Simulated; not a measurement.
## MgO: single-point calculation

System: MgO (P6₃mc, 4 atoms in the cell).
Method: DFT, HSE06, plane waves, PAW, no spin polarisation (unnamed code).

The structure was built on a prototype by a generator. The geometry comes from this level: r2SCAN.

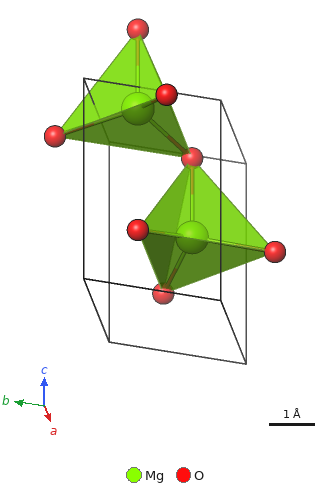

Fig. 1: The structure as given in the input (polyhedral view of the cell of the calculation, seen at an oblique angle; polyhedra are completed across the faces of the cell).

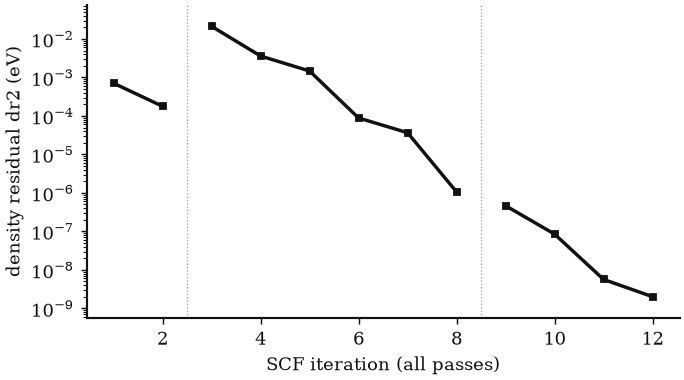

Fig. 2: Convergence of the self-consistent field: density residual dr2 against the SCF iteration. The run starts with a semilocal functional; after that each stretch between dotted lines is one SCF of the hybrid functional between two exact rebuilds of the exchange operator by the outer loop. Early passes are stopped at a loose threshold. The passes take 2, 6 and 4 iterations.

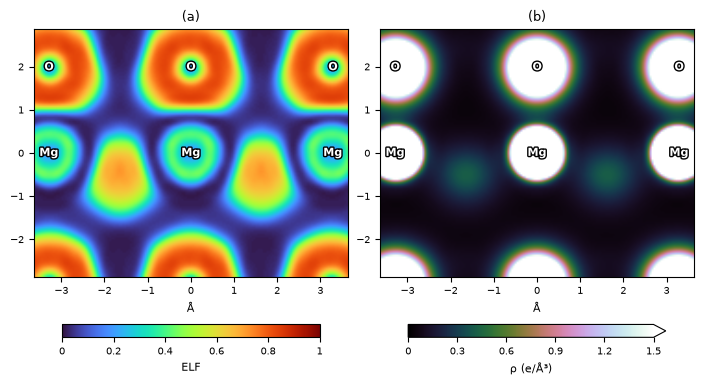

Fig. 3: (a) ELF; (b) valence charge density (pseudo) on the (010) plane of the conventional cell. The section cuts through Mg and O sites. Mg–O (1.99 Å): ρ is about 0.44 e/Å³ halfway; the ELF is about 0.35 at the midpoint. Away from the nuclei the density in this plane falls to 0.04 e/Å³ at its lowest. The plotted fields are those of the smooth pseudo-waves, so they aren't physical inside the PAW spheres.

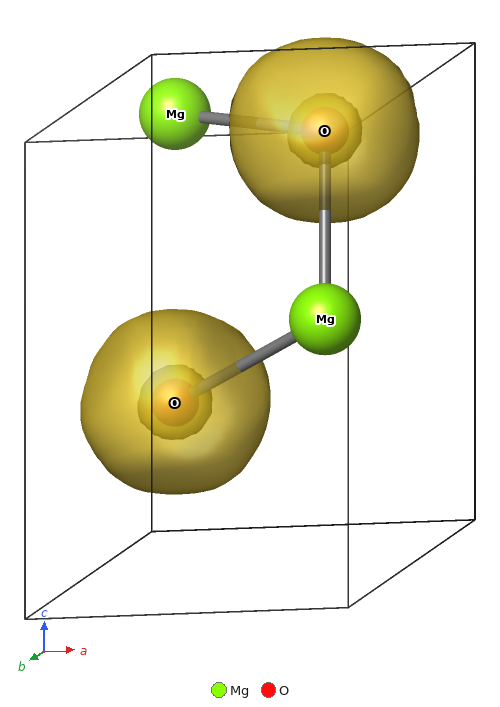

Fig. 4: Isosurface of the ELF at 0.7 (yellow), seen at an oblique angle. Core shells and regions of very low density are left out. Sticks mark near contacts. The outline is the cell set on symmetry axes. Profiles from the grid: Mg–O (1.97 Å): the ELF is about 0.35 at the midpoint.

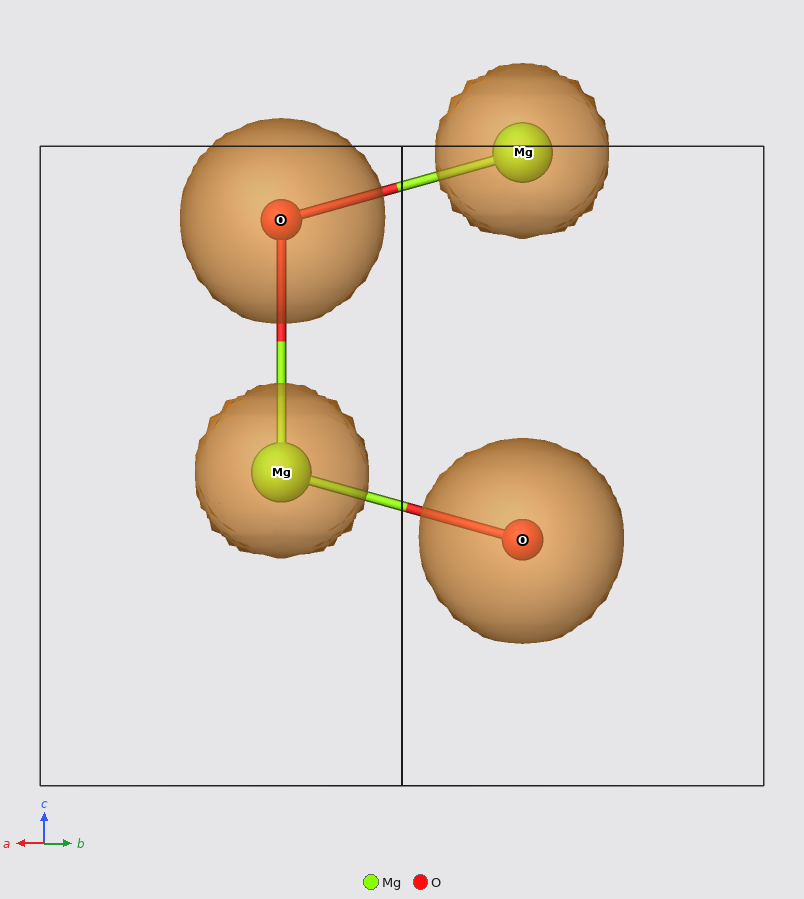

Fig. 5: Isosurface of the valence charge density (pseudo) at 0.8 e/Å³ (orange), seen along [110]. Sticks mark near contacts. The outline is the cell set on symmetry axes. At this value the density breaks into separate islands; it holds about 80 % of the electrons treated as valence (semicore included). It is pinched off along the Mg–O (1.97 Å) contacts. On the grid the lowest density along these lines, outside the cores, is 0.38 e/Å³ (Mg–O, 1.97 Å).

The input that produced these results follows, with the program's output.

### Input file
```yaml
crystal:
  lattice:
    - [3.2882172536, 0.0, 0.0]
    - [-1.6441086268, 2.8476796748, 0.0]
    - [0.0, 0.0, 5.0343661375]
  atoms:
    - { symbol: Mg, position: [0.3333333333, 0.6666666667, -0.0098385294] }
    - { symbol: Mg, position: [0.6666666667, 0.3333333333, 0.4901614706] }
    - { symbol: O, position: [0.3333333333, 0.6666666667, 0.3848385294] }
    - { symbol: O, position: [0.6666666667, 0.3333333333, 0.8848385294] }
kpoints:
  mp_grid: { grid: [6, 6, 4] }
  band_path:
    path:
      - [0.0, 0.0, 0.0]
      - [0.5, 0.0, 0.0]
      - [0.3333333333, 0.3333333333, 0.0]
      - [0.0, 0.0, 0.5]
      - [0.5, 0.0, 0.5]
      - [0.3333333333, 0.3333333333, 0.5]
    npoints: 1
hamiltonian:
  xc: hse06
scf:
  occupations: { method: fixed }
  n_extra_bands: 5
output:
  forces: true
  stress: true
  eigenvalues: true
  write_density: true
  write_potential: true
  elf: true
  volumetric_format: npy
```

Run as:
```bash
dft run input.yaml --threads 4 --pin off --max-ram 5529MiB --backend cpu --events-out ev --progress --plain --runs-dir out
```

### Log
```
Warning: output.stress: scf.convergence.dr2_threshold = 1e-7 eV (the SCF's general default) is looser than the 4e-10 eV advised for a printed stress (1e-10 eV for each atom of the cell: 4). What an SCF threshold leaves in a stress goes as its square root, and in the free energy as the threshold itself, and one threshold admits the most on a small cell: of the crystals measured, under no hybrid functional and no lock of the moments, on runs that ended without the residual-converged pass, on stresses that held no estimate of that error, the worst erred by over 100 MPa in a component at 1e-7 eV an atom and by under 5 at 1e-10. Set scf.convergence.dr2_threshold to 4e-10 eV or tighter. The threshold is an SCF's pass mark: one that does not reach it within its budget of iterations ends unconverged, or closes short of it on a stop that the run arms, and scf.convergence.dr2_threshold's page says what that costs each kind of run
Warning: output.stress: scf.exx.energy_threshold = 1e-6 eV is looser than the 4e-8 eV advised for a stress under a hybrid functional (1e-8 eV for each atom of the cell: 4). Every SCF of the exchange loop can meet its threshold on dr2 while the loop round them stops early: no threshold on dr2 bounds what that leaves in the stress. Set scf.exx.energy_threshold to 4e-8 eV or tighter. The threshold is the loop's pass mark: a loop that does not reach it within its budget of cycles ends unconverged, and scf.exx.energy_threshold's page has the law
scf.n_extra_bands = 5 over 16 filled bands (N_el = 32.0): the run solves 21 bands
Engine: dft, aarch64-unknown-linux-gnu
Pseudopotentials: kind: paw
Pseudopotential: Mg, paw, valence charge 10, recommended cutoff 420 eV (normal), Mg.paw
Pseudopotential: O, paw, valence charge 6, recommended cutoff 420 eV (normal), O.paw
Functional definition: HSE06
  parameter a = 0.25
  parameter omega = 0.11/bohr
  exchange = pbe_x - a*pbe_x_sr(omega) + a*exact_x_sr(omega)
  correlation = pbe_c
davidson cushion auto → on  (no smearing: the cushion is to keep the highest requested band from converging to the state above it; pin scf.eigensolver.cushion to override)
Crystal: 4 atoms, lattice volume = 47.141 Å³
Basis set: ecut = 420 eV, 929 PW (Γ), exchange–correlation on 48×48×72 points (8 copies of the dense FFT grid, shifted against one another)
Bands: 21, of which v1, the nominal top of the filled ones, is band 16 counted from 1 (15 counted from 0)
Symmetry: 12 space group operations
Space group: P63mc (ITA 186), of the structure as read, at distance tolerance 3.6e-5 Å
k-points: 21 of 144 (time reversal used)
Non-local potential: Mg, projectors of the file, l = 0: 3, l = 1: 2, l = 2: 1
Non-local potential: O, projectors of the file, l = 0: 2, l = 1: 2, l = 2: 1
PAW form: soft (Blöchl's): semilocal exchange-correlation on the pseudo side does not see the compensation charge
PAW frozen core: Mg, regenerated for the run's functional, and the local potential with it (the file was generated under x = pbe(κ = 0.804, μ = 0.2195149727645171), c = pbe(β = 0.06672455060314922))
PAW frozen core: O, regenerated for the run's functional, and the local potential with it (the file was generated under x = pbe(κ = 0.804, μ = 0.2195149727645171), c = pbe(β = 0.06672455060314922))
PAW one-centre angular grid: Mg, 110 points (default); XC on 96 Gauss nodes
PAW one-centre angular grid: O, 110 points (default); XC on 96 Gauss nodes
Initial density: superposition of atomic densities (neutral atoms: chi_scale 0, normalization atom), corrected by the library's trained network
Initial wavefunctions: pseudopotential atomic-orbital guess
Functional: x = pbe(κ = 0.804, μ = 0.2195149727645171), c = pbe(β = 0.06672455060314922), warm-up for x = pbe(κ = 0.804, μ = 0.2195149727645171) + 0.25 (exact − pbe) at short range (hse, ω = 0.20786987370883472 Å⁻¹), c = pbe(β = 0.06672455060314922); HSE06 as pw.x's `hse` composes it (authors' and Libxc's form: `xc: wpbeh`)
SCF iter   1: F=—  HF=-4987.990942 eV  |F-HF|=—  |Δ(HF+E_count)|=         —  Δρ=1.31e-3  dr2=7.07e-4  ethr=1.77e-3  ⟨swp⟩=2.0  Hψ=3055  notcnv=0
preconditioner: auto → none  [insulator: Δε(μ)=3.543 eV  Ē_g=15.028 eV  n_scr=22 (ndim 8)  ℏωp=21.6 eV  f_vac=0.033]
SCF iter   2: F=-4987.990502 eV  HF=-4987.990708 eV  |F-HF|=2.06e-4  |Δ(HF+E_count)|=   2.34e-4  Δρ=8.01e-4  dr2=1.78e-4  ethr=2.21e-6  ⟨swp⟩=4.6  Hψ=1336  notcnv=0  defer=3
SCF 1 stopped early in 2 iterations: F = -4987.990502 eV  dr2 = 1.78e-4
  greatest PAW one-centre occupation: 1.000 electrons in one spin orbital (limit 2), on the Mg atom at site 0 (counted from 0), in its partial waves of l = 0
Initial density: handed on by an earlier stage of this run
Initial wavefunctions: those handed on with the density
Functional: x = pbe(κ = 0.804, μ = 0.2195149727645171) + 0.25 (exact − pbe) at short range (hse, ω = 0.20786987370883472 Å⁻¹), c = pbe(β = 0.06672455060314922); HSE06 as pw.x's `hse` composes it (authors' and Libxc's form: `xc: wpbeh`)
Exchange kernel: α = 0.2500, screened, ω = 0.2079 Å⁻¹, Wigner–Seitz truncation, v(0) = 1044.6864 eV·Å³, q-mesh 6×6×4, nearest image of the exchange supercell L = 19.73 Å, pair-density grid 15×15×24, without the augmentation charges, whose exchange is taken in its separable form by FFT convolution over the k-point mesh (sized by the pseudopotential files, 20×20×36 at the most), smooth part of the exact exchange by density-matrix convolution
Frozen-core exchange: fock
SCF iter   1: F=—  HF=-4988.322638 eV  |F-HF|=—  |Δ(HF+E_count)|=         —  Δρ=7.22e-3  dr2=2.13e-2  ethr=5.57e-6  ⟨swp⟩=5.8  Hψ=1978  notcnv=0
preconditioner: auto → none  [insulator: Δε(μ)=5.156 eV  Ē_g=17.358 eV  n_scr=22 (ndim 8)  ℏωp=21.6 eV  f_vac=0.033]
SCF iter   2: F=—  HF=-4988.315660 eV  |F-HF|=—  |Δ(HF+E_count)|=   6.98e-3  Δρ=4.32e-3  dr2=3.60e-3  ethr=5.57e-6  ⟨swp⟩=4.0  Hψ=1486  notcnv=0
SCF iter   3: F=—  HF=-4988.322125 eV  |F-HF|=—  |Δ(HF+E_count)|=   6.47e-3  Δρ=1.80e-3  dr2=1.47e-3  ethr=5.57e-6  ⟨swp⟩=3.0  Hψ=1081  notcnv=0
iter 4 solved again at ethr=1.99e-7 eV; its pass at ethr=4.47e-6 eV (dr2=6.37e-5 eV) is discarded
SCF iter   4: F=—  HF=-4988.321708 eV  |F-HF|=—  |Δ(HF+E_count)|=   4.17e-4  Δρ=3.39e-4  dr2=8.85e-5  ethr=1.99e-7  ⟨swp⟩=2.0  Hψ=1974  notcnv=0
SCF iter   5: F=—  HF=-4988.321821 eV  |F-HF|=—  |Δ(HF+E_count)|=   1.13e-4  Δρ=2.72e-4  dr2=3.66e-5  ethr=1.96e-7  ⟨swp⟩=3.1  Hψ=1074  notcnv=0
SCF iter   6: F=-4988.321811 eV  HF=-4988.321813 eV  |F-HF|=1.58e-6  |Δ(HF+E_count)|=   8.62e-6  Δρ=5.99e-5  dr2=1.06e-6  ethr=1.02e-7  ⟨swp⟩=3.0  Hψ=1190  notcnv=0
SCF 2 stopped early in 6 iterations: F = -4988.321811 eV  dr2 = 1.06e-6
  Residual-converged pass: ⟨swp⟩=4.0  Hψ=1378  notcnv=0  max |occ|·‖R‖ = 5.9e-6 eV (tolerance 6.7e-6 eV)  dr2=1.07e-6  dr2_onsite=5.38e-8  max |Δocc| = 0.0e0
  greatest PAW one-centre occupation: 1.000 electrons in one spin orbital (limit 2), on the Mg atom at site 1 (counted from 0), in its partial waves of l = 0
hybrid outer 1: dexx = +7.704e-3 eV, tail = 6.93e-5 eV
Exchange kernel: α = 0.2500, screened, ω = 0.2079 Å⁻¹, Wigner–Seitz truncation, v(0) = 1044.6864 eV·Å³, q-mesh 6×6×4, nearest image of the exchange supercell L = 19.73 Å, pair-density grid 15×15×24, without the augmentation charges, whose exchange is taken in its separable form by FFT convolution over the k-point mesh (sized by the pseudopotential files, 20×20×36 at the most), smooth part of the exact exchange by density-matrix convolution
Frozen-core exchange: fock
SCF iter   1: F=—  HF=-4988.321708 eV  |F-HF|=—  |Δ(HF+E_count)|=         —  Δρ=4.57e-5  dr2=4.65e-7  ethr=1.08e-6  ⟨swp⟩=2.2  Hψ=991  notcnv=0
preconditioner: auto → none  [insulator: Δε(μ)=5.158 eV  Ē_g=17.322 eV  n_scr=22 (ndim 8)  ℏωp=21.6 eV  f_vac=0.046]
SCF iter   2: F=—  HF=-4988.321708 eV  |F-HF|=—  |Δ(HF+E_count)|=   2.44e-7  Δρ=1.77e-5  dr2=8.50e-8  ethr=1.37e-9  ⟨swp⟩=4.1  Hψ=1628  notcnv=0  defer=1
SCF iter   3: F=—  HF=-4988.321708 eV  |F-HF|=—  |Δ(HF+E_count)|=   7.40e-9  Δρ=5.44e-6  dr2=5.65e-9  ethr=2.44e-10  ⟨swp⟩=3.0  Hψ=1171  notcnv=0
SCF iter   4: F=-4988.321708 eV  HF=-4988.321708 eV  |F-HF|=2.01e-9  |Δ(HF+E_count)|=   3.40e-8  Δρ=2.61e-6  dr2=2.01e-9  ethr=1.47e-11  ⟨swp⟩=4.1  Hψ=1478  notcnv=0  defer=1
SCF 3 converged in 4 iterations: F = -4988.321708 eV  dr2 = 2.01e-9
  Residual-converged pass: ⟨swp⟩=3.0  Hψ=984  notcnv=0  max |occ|·‖R‖ = 6.3e-7 eV (tolerance 6.3e-7 eV)  dr2=2.01e-9  dr2_onsite=4.94e-10  max |Δocc| = 0.0e0
hybrid outer 2: dexx = +2.575e-7 eV, tail = 2.53e-8 eV, Δε = 1.91e-3 eV (about 7.58e-5 eV left of the loop's levels), ΔF = 6.55e-4 eV/Å (tail 3.38e-4)
the search or the solves at the SCF's close seem to have found levels that the self-consistency loop had missed (the run counts 1). By its estimate they hold under 1e-12 electrons; where the run keeps them, the occupations were computed again with them
NSCF: frozen V_eff on 6 k-points
hybrid SCF converged: 2 outer / 10 inner (+2 warm-up), last move |dexx| = 2.57e-7 eV, tail = 2.53e-8 eV
Stability not checked: this state was not tested for a lower state beside it, because the functional holds exact exchange (a hybrid, or Hartree-Fock), whose exchange loop this test does not read (fock_operator; see scf.lower_state_search)
Free energy (F): -4988.321708 eV
Frozen-core exchange: fock
Harris-Foulkes:  -4988.321708 eV  (|F-HF|=2.01e-9)
Internal energy: -4988.321708 eV  (E = F + TS)
E sigma→0 (E₀):  -4988.321708 eV
Fermi energy:    3.793317 eV
--- Per-component energies (eV) ---
  E_band       = -761.046813
  E_kinetic    = 511.164945
  E_local      = -3732.031420  (includes V_loc(G=0)·N_el)
  E_nonlocal   = 282.662302
  E_hartree    = 1332.854612
  E_xc         = -168.738061
  E_vxc        = -214.094869  (∫ρ·V_xc dr)
  E_exx        = -142.760331  (= α·E_x^exact, valence–valence)
  E_paw        = -797.559958  (= ΣΔE_a)
  E_vpaw       = 11.060571  (= ΣTr[D̂ρ^β])
  E_aug_tail   = 0.004927  (compensation charges beyond the density's cutoff)
  E_ewald      = -2273.795643
  E_core_change = -0.123082  (= ΣΔE_core)
  E_smearing   = -0.000000  (= −TS)
  E_closure    = 0.000000  (closes the sum)
  Σ components = -4988.321708   (vs F -4988.321708, Δ=9.09e-13)
--- Forces (eV/Å), atoms counted from 1 ---
  atom   1  Mg     0.00000000    -0.00000000     0.00391706
  atom   2  Mg     0.00000000     0.00000000     0.00391706
  atom   3  O      0.00000000    -0.00000000    -0.00396853
  atom   4  O      0.00000000     0.00000000    -0.00396853
  max |Σ_I F_I| component: 1.03e-4 eV/Å
--- Stress (GPa, compression-positive) ---
       -0.044359       0.000000       0.000000
        0.000000      -0.044359       0.000000
        0.000000       0.000000       0.092806
  P = ⅓ Tr σ = 0.0014 GPa (0.014 kbar)
--- Band table (eV; the first three rows and the last of 21) ---
  k-point 0: bands = ["-72.2923", "-72.2879", "-37.2377", "-37.1879", "-37.1857", "-37.1857", "-37.1770", "-37.1770", "-13.9122", "-13.0697", "0.3554", "3.0560", "3.0560", "3.4014", "3.4014", "3.7933", "8.9516", "14.1947", "16.0849", "20.0329", "20.0329"]
  k-point 1: bands = ["-72.2917", "-72.2885", "-37.2304", "-37.1952", "-37.1844", "-37.1844", "-37.1783", "-37.1783", "-13.7954", "-13.2003", "0.7224", "3.0415", "3.1047", "3.1047", "3.3486", "3.3486", "9.8216", "13.2140", "17.0843", "20.0889", "20.0889"]
  k-point 2: bands = ["-72.2901", "-72.2901", "-37.2128", "-37.2128", "-37.1813", "-37.1813", "-37.1813", "-37.1813", "-13.5047", "-13.5047", "1.7273", "1.7273", "3.2251", "3.2251", "3.2251", "3.2251", "11.5225", "11.5225", "18.9592", "18.9592", "20.5351"]
  k-point 20: bands = ["-72.2881", "-72.2881", "-37.2248", "-37.2248", "-37.1978", "-37.1978", "-37.1911", "-37.1911", "-13.0136", "-13.0136", "1.0758", "1.0758", "1.6148", "1.6148", "3.3922", "3.3922", "14.0989", "14.0989", "15.6446", "15.6446", "18.8490"]
```

### File bands.tsv
```
# k_distance	band_0	band_1	band_2	band_3	band_4	band_5	band_6	band_7	band_8	band_9	band_10	band_11	band_12	band_13	band_14	band_15	band_16	band_17	band_18	band_19	band_20
# fermi_ev = 3.793317
# lock_threshold_ev = 1e-6
# [0, 0, 0] at k_distance = 0.000000
# [0.5, 0, 0] at k_distance = 1.103211
# [0.3333333333, 0.3333333333, 0] at k_distance = 1.740151
# [0, 0, 0.5] at k_distance = 3.158664
# [0.5, 0, 0.5] at k_distance = 4.261875
# [0.3333333333, 0.3333333333, 0.5] at k_distance = 4.898815
# levels_relative_to = fermi_ev
# free_energy_ev = -4988.321708
# largest_residual_norms_ev = 6.418e-5 6.536e-5 1.655e-4 1.945e-4 1.842e-4 1.843e-4 2.737e-4 2.736e-4 4.012e-4 4.015e-4 6.774e-4 7.997e-4 9.566e-4 7.532e-4 9.142e-4 1.178e-3 1.185e-3 1.253e-3 1.383e-3 1.905e-3 1.950e-3
0.000000	-76.085604	-76.081206	-41.030969	-40.981209	-40.978967	-40.978967	-40.970332	-40.970332	-17.705514	-16.863002	-3.437918	-0.737294	-0.737294	-0.391919	-0.391919	0.000000	5.158270	10.401349	12.291557	16.239567	16.239567
1.103211	-76.082392	-76.080943	-41.015097	-41.004422	-41.003444	-40.992535	-40.987871	-40.975423	-16.999231	-16.741021	-3.214346	-2.306566	-1.819682	-1.304276	-0.837374	-0.503122	9.618354	9.838348	11.130249	12.750011	15.028075
1.740151	-76.081454	-76.081454	-41.006369	-41.006369	-40.998591	-40.996198	-40.996198	-40.983581	-16.818294	-16.818294	-2.840568	-2.004782	-2.004782	-1.370217	-1.245342	-1.245342	10.046523	10.187494	12.166647	12.166647	15.257075
3.158664	-76.083417	-76.083417	-41.006141	-41.006141	-40.974643	-40.974643	-40.974643	-40.974643	-17.298061	-17.298061	-2.065998	-2.065998	-0.568200	-0.568200	-0.568200	-0.568200	7.729145	7.729145	15.165914	15.165914	16.741786
4.261875	-76.081676	-76.081676	-41.019881	-41.019881	-40.987821	-40.987821	-40.981640	-40.981640	-16.860896	-16.860896	-3.265494	-3.265494	-0.926224	-0.926224	-0.744441	-0.744441	9.143805	9.143805	12.872366	12.872366	15.712798
4.898815	-76.081462	-76.081462	-41.018116	-41.018116	-40.991082	-40.991082	-40.984395	-40.984395	-16.806961	-16.806961	-2.717538	-2.717538	-2.178546	-2.178546	-0.401145	-0.401145	10.305584	10.305584	11.851313	11.851313	15.055695
```

### File rho_z.tsv
```
# z_ang	rho[e/angstrom^3]
# format = dft-planar-average/11
# lattice	3.288217254	0.000000000	0.000000000
# lattice	-1.644108627	2.847679675	0.000000000
# lattice	0.000000000	0.000000000	5.034366138
# sites	4
# site	12	0.000000000	1.898453117	-0.049530759
# site	12	1.644108627	0.949226558	2.467652309
# site	8	0.000000000	1.898453117	1.937418061
# site	8	1.644108627	0.949226558	4.454601130
0.000000	1.619792e0
0.139844	1.215956e0
0.279687	6.992115e-1
0.419531	3.165558e-1
0.559374	1.404604e-1
0.699218	9.174721e-2
0.839061	9.007886e-2
0.978905	1.091785e-1
1.118748	1.486032e-1
1.258592	2.144901e-1
1.398435	3.199958e-1
1.538279	4.724913e-1
1.678122	6.450937e-1
1.817966	7.986088e-1
1.957809	9.544221e-1
2.097653	1.187055e0
2.237496	1.491707e0
2.377340	1.703282e0
2.517183	1.619792e0
2.657027	1.215956e0
2.796870	6.992115e-1
2.936714	3.165558e-1
3.076557	1.404604e-1
3.216401	9.174721e-2
3.356244	9.007886e-2
3.496088	1.091785e-1
3.635931	1.486032e-1
3.775775	2.144901e-1
3.915618	3.199958e-1
4.055462	4.724913e-1
4.195305	6.450937e-1
4.335149	7.986088e-1
4.474992	9.544221e-1
4.614836	1.187055e0
4.754679	1.491707e0
4.894523	1.703282e0
```

### Key numbers

```tsv
quantity	value
outcome	converged
space group (tolerance 0.01 Å)	P6₃mc (186)
electrons treated	32
free energy	−4988.3217 eV
Fermi energy	3.793 eV
gap on the k-point mesh	5.16 eV
pressure	0.00 GPa
largest force (length of the vector)	0.004 eV/Å
hardware	4 threads of Arm Neoverse N1, 98 GiB of memory available, shared host
wall time	39 s (CPU time 2.3 min)
peak memory	0.96 GiB
```

### Remarks

Warnings of the run: the exchange loop's threshold is looser than advised for the stress; the SCF threshold is looser than advised for the printed stress.
